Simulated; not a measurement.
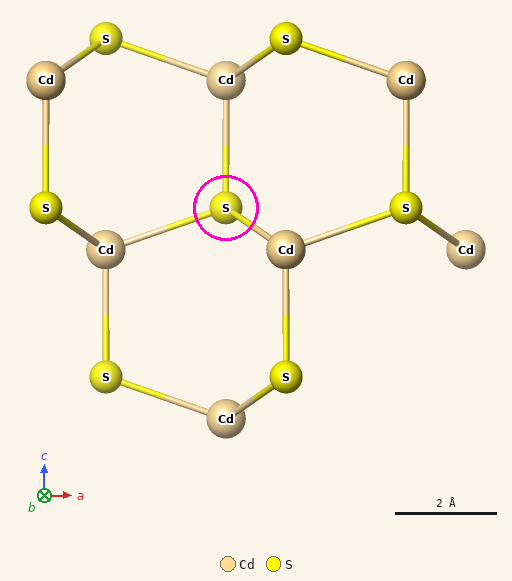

Perfect CdS. A ball-and-stick model of the atoms within 5.4 Å of one point, in a slice 4.2 Å thick across the line of sight, seen along the b axis.

Theory: DFT, PBEsol, PAW, plane waves. Set-up: plane-wave cutoff 420 eV; k-point mesh 1 × 1 × 1; mesh shifted by (0.25, 0.25, 0.25); collinear spin. Fermi-Dirac smearing of 0.01 eV. A uniform background neutralises the charged cell. The axes drawn are those of the host's conventional cell.

A sulfur atom is replaced by cadmium at the ringed place, in charge state −2. The supercell has 96 sites, and the atoms are relaxed at the host's cell.

Question: Predict the relaxed surroundings of the defect.

Answer: In the host the S atom has 4 Cd at 2.52 Å; the Cd atom ends with 4 Cd at 2.68 to 2.71 Å. Of the host's atoms, a cadmium atom moves furthest from its site, by 0.24 Å. The Cd atom itself moves about 0.16 Å from where it was put, the exact value depending on how a shift of the host is counted. The cell's net moment is 2.00 μB.

The relaxed defect, seen from the same direction:

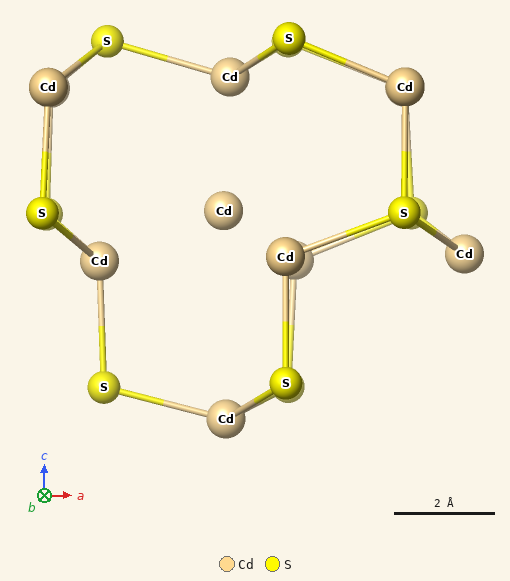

Limits of the set-up: the cell is charged, on a uniform background, and energies carry no finite-size correction.

Run time: the PBEsol relaxation behind this (96 atoms in its input) took 9.2 s of wall time on one NVIDIA GB200 GPU, with 8 threads of Arm Neoverse V2. The command was `dft run in.yaml --threads 8 --pin off --max-ram 118750MiB --runs-dir r --events-out ev --progress --plain --backend cuda --devices 0, --max-vram 170GiB`. The machine was shared, so the time is rough. The program was a development build.
